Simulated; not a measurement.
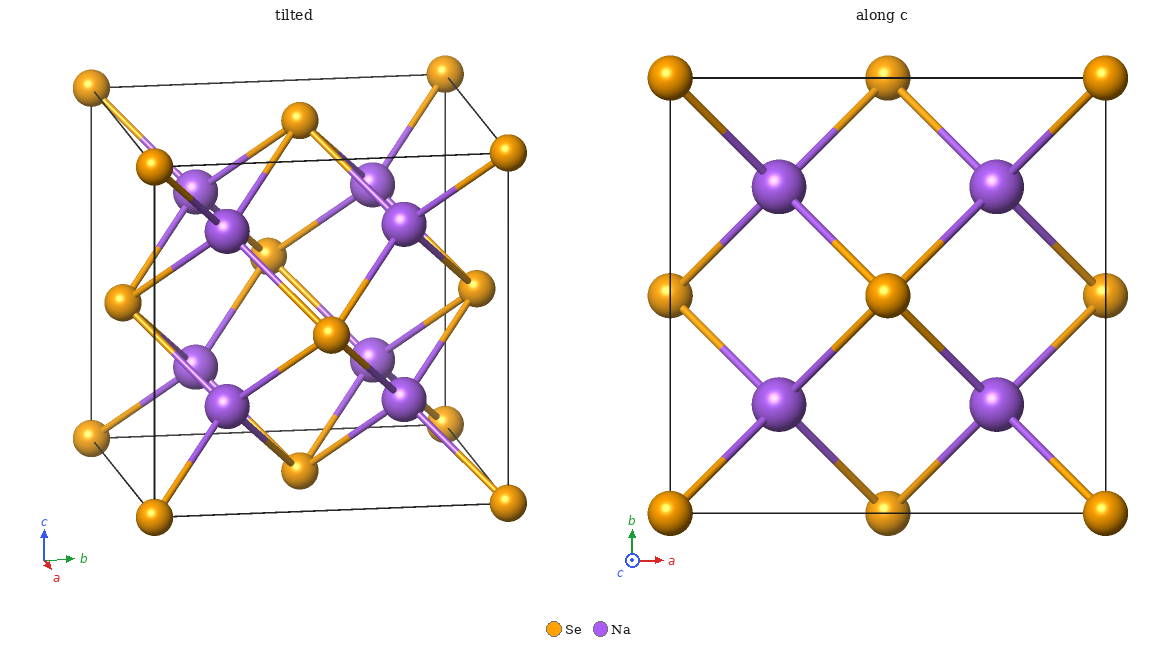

An orthographic ball-and-stick view of the structure, slightly off an axis and along the c axis. The conventional unit cell is drawn as a box.

Na2Se, space group Fm-3m (No. 225), a = 6.78 Å, b = 6.78 Å, c = 6.78 Å, α = 90.00°, β = 90.00°, γ = 90.00°.

Electronic-structure method: DFT, r2SCAN0, plane waves, PAW. Parameters: a kinetic-energy cutoff of 500 eV, k-points about 0.40 Å⁻¹ apart, no spin polarisation.

Q: Is it conducting or gapped at this level?

A: An insulator at this level, with a gap of 3.98 eV, direct.

Q: What pressure does the calculation give for this cell?

A: The computed pressure is -0.2 GPa (stretched: it would shrink).

Its origin is a structure type filled with these elements by a generator (whether the compound takes this form wasn't checked). Earlier steps of the study may have refined or changed the cell and positions. It was the input of a calculation with the program.

Timing: the r2SCAN0 single point behind this (3 atoms in its input) took 53 s of wall time on 2 threads (processor not recorded). The program was a development build.
